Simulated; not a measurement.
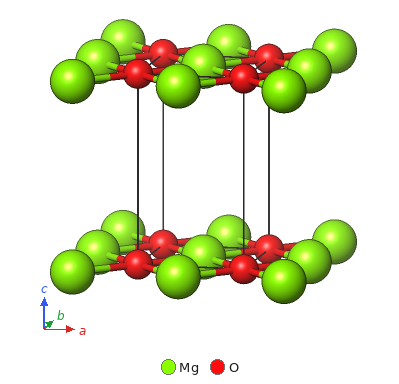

Structure drawing (ball-and-stick), viewed slightly off an axis. The outline marks the conventional unit cell. Atoms of adjacent cells appear where they bond to atoms in the box. Cell: a = 2.83 Å, b = 2.83 Å, c = 5.05 Å, α = 90.00°, β = 90.00°, γ = 90.00°.

Starting structure: a random cell made by a generator, so it need not be a real form of the compound. Earlier steps of the study may have refined or changed the cell and positions. It was the input of a calculation with the program.

**Notes on the structure:**

Chemical formula MgO. The lattice is primitive tetragonal and the space group P4/mmm (No. 123). It has 2 atoms to the cell (1 Mg, 1 O). Mg bonds to four O in a square planar arrangement at about 2.0 Å. The O atoms are each bonded to four Mg in a square planar arrangement at about 2.0 Å. The bonds build MgO layers parallel to (001).

Level of theory and settings: DFT PBE, scalar-relativistic, plane waves, PAW, a kinetic-energy cutoff of 420 eV, 10×10×6 k-points, Gaussian smearing of 0.02 eV, no spin polarisation.

**How large a gap does the method give, if there is one?**

A semiconductor at this level, with a gap of 2.27 eV, indirect.

**What net charge does each kind of atom have (Bader)?**

Mg +1.71 e; O -1.71 e.

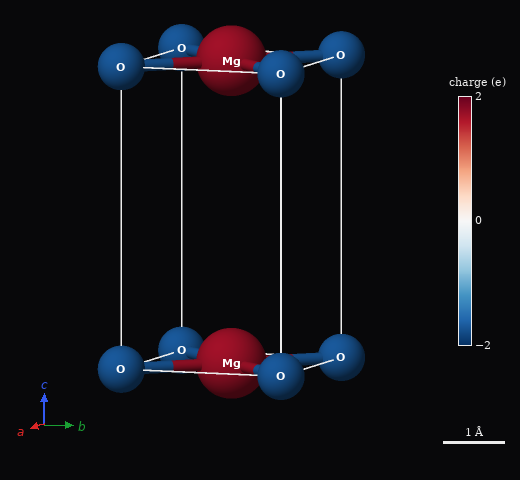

The atoms coloured by those charges. The run's cell of 2 atoms is drawn.

**Do the forces and the stress vanish for this geometry?**

Yes. All forces vanish to within 0.01 eV/Å. The pressure is 0.0 GPa, close to zero.

Cost: the PBE single point behind this (2 atoms in its input) took 15 s on one thread of Arm Neoverse V1, with a peak memory of 0.32 GiB. Launch command: `dft run input.yaml --threads 1 --pin off --max-ram 2048MiB --backend cpu --events-out ev --progress --plain --runs-dir out`. The host was shared, and the program was a development build.
